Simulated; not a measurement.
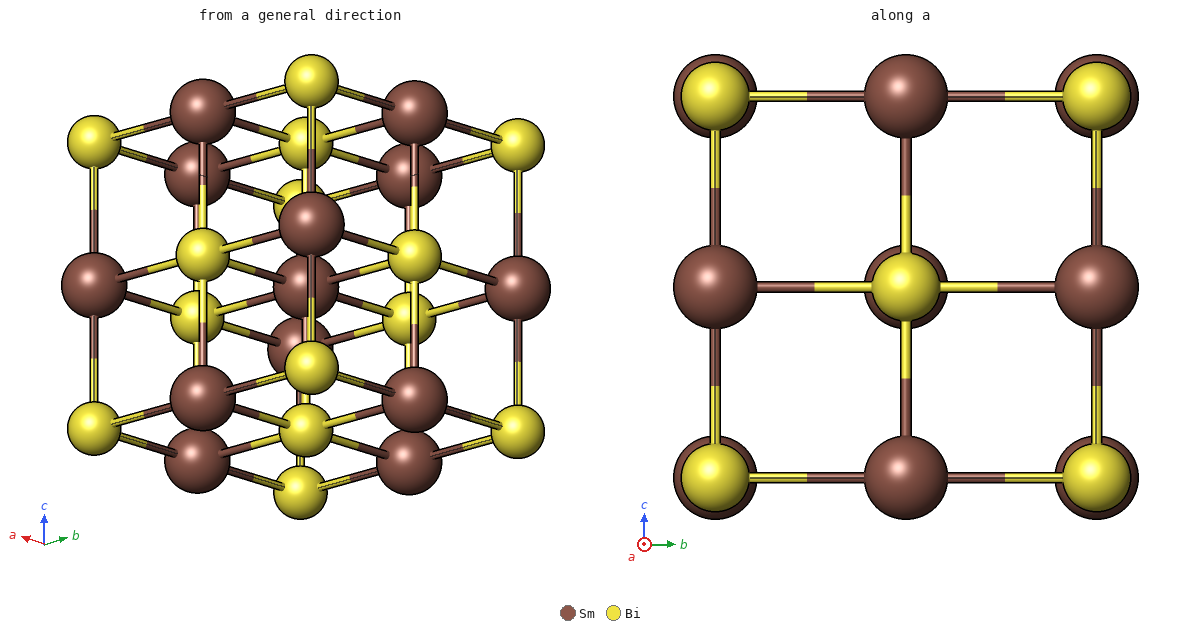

Structure drawing (ball-and-stick), viewed from a general direction and along the a axis. Lines trace the edges of the conventional unit cell.

Lattice: a = 6.618 Å, b = 6.618 Å, c = 6.618 Å, α = 90.00°, β = 90.00°, γ = 90.00°.

Connected in the drawing: Bi–Sm up to 4.17 Å (cut-off distances).

Q: Read off the composition.

A: SmBi. The cell holds 4 Sm, 4 Bi, counting shared atoms by their share.

Q: What space-group symmetry does the structure have?

A: Fm-3m (No. 225), with Sm on 4b and Bi on 4a.

Q: What lies around Sm?

A: Each Sm has six Bi in an octahedral arrangement at about 3.3 Å.

Q: Does the bonding give isolated units, chains, sheets or a framework?

A: The bonds build a three-dimensional framework.

Starting structure: a structure type known for this compound. The cell was then strained or its atoms displaced on purpose. It was relaxed at fixed volume with DFT PBE, scalar-relativistic, plane waves, PAW.

The PBE fixed-volume relaxation behind this (4 atoms in its input) needed 58 s of wall time on 2 threads of Arm Neoverse V2, with a peak memory of 1 GiB. The host was shared, and the program was a development build.
